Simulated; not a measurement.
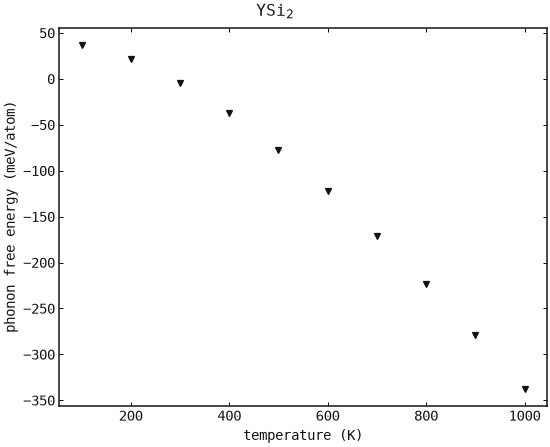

The figure shows the phonon free energy against temperature for YSi₂, space group P6/mmm (No. 191) (cell built by us, not taken from a database).

Starting cell:
```
Y Si
1.0
     4.07587    0.00000    0.00000
    -2.03794    3.52981    0.00000
     0.00000    0.00000    3.88181
Y Si
1 2
Direct
  0.00000 0.00000 0.00000
  0.33333 0.66667 0.50000
  0.66667 0.33333 0.50000
```

How it was computed, with an electronic-structure code: plane-wave density functional theory, PAW datasets, Gaussian smearing 0.15 eV: harmonic lattice thermodynamics at fixed volume from displacements in the supercell given; kB is Boltzmann's constant. Level: PBEsol, no spin polarisation.

PAW set soft_2; wave cutoff 420 eV; symmetry use detected; k mesh of unit cell 10×10×10; supercell (2, 2, 2).

From this curve and the settings, what does the calculation give for the phonon entropy and phonon heat capacity at the same points?

The phonon entropy rises from 1.021 kB/atom at temperature 100 K to 6.943 kB/atom at 1000 K. The phonon heat capacity rises from 1.574 kB/atom at temperature 100 K to 2.971 kB/atom at 1000 K.

```
temperature (K)  phonon entropy (kB/atom)  phonon heat capacity (kB/atom)
            100                     1.021                           1.574
            200                     2.427                           2.421
            300                     3.472                           2.707
            400                     4.269                           2.827
            500                     4.907                           2.887
            600                     5.437                           2.920
            700                     5.888                           2.941
            800                     6.282                           2.954
            900                     6.631                           2.964
           1000                     6.943                           2.971
```

Note: a metal or a gap under 0.1 eV, low and unstable modes depend on mesh and smearing.

Time and hardware: the PBEsol phonon run behind this took 86 s (wall time) on 4 threads of Arm Neoverse V1, with a peak memory of 2.1 GiB. Launch command: `dft run input.yaml --threads 4 --pin off --max-ram 8192MiB --backend cpu --events-out ev --progress --plain --runs-dir out`. The host was shared, and the program was a development build.
